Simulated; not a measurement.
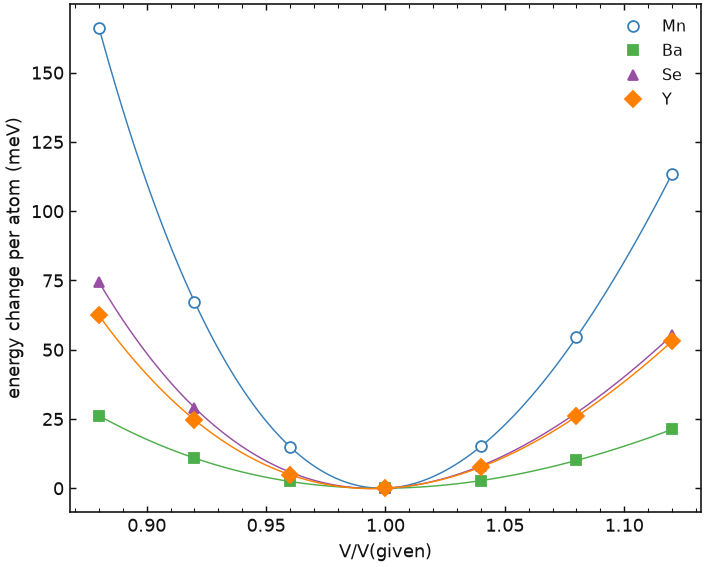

The plot gives the computed energy change per atom against V/V(given), with one curve for each element, for Ba, Mn, Se and Y (all in space group Fm-3m (No. 225)).

Computed with an electronic-structure code: plane-wave DFT, scalar-relativistic PAW made under PBE with cores redone for the functional, no dispersion; the given relaxed cell is scaled uniformly, energy at zero smearing counts from the unscaled cell, pressure at the given Fermi-Dirac smearing is positive in compression. Level: PBE, no spin polarisation.

wave cutoff 420 eV; smearing width 0.1 eV.

Settings that differ: Mn: k mesh 25×25×25; Ba: k mesh 14×14×14; Se: k mesh 20×20×20; Y: k mesh 18×18×18; V(given) differs: Mn 10.75 Å³/atom, Ba 64.17 Å³/atom, Se 20.44 Å³/atom, Y 32.58 Å³/atom.

**Order the curves by fitted bulk modulus, smallest first.**

Ba 8, Y 39, Se 69, Mn 281 GPa.

Limits of the calculation: held non-magnetic: a magnetic state may lie lower (Mn).

Cost: 28 timed runs behind this (PBE equation of state) needed 3.9 to 10 s of wall time each (median 6 s), on one thread (processor not recorded). The program was a development build.
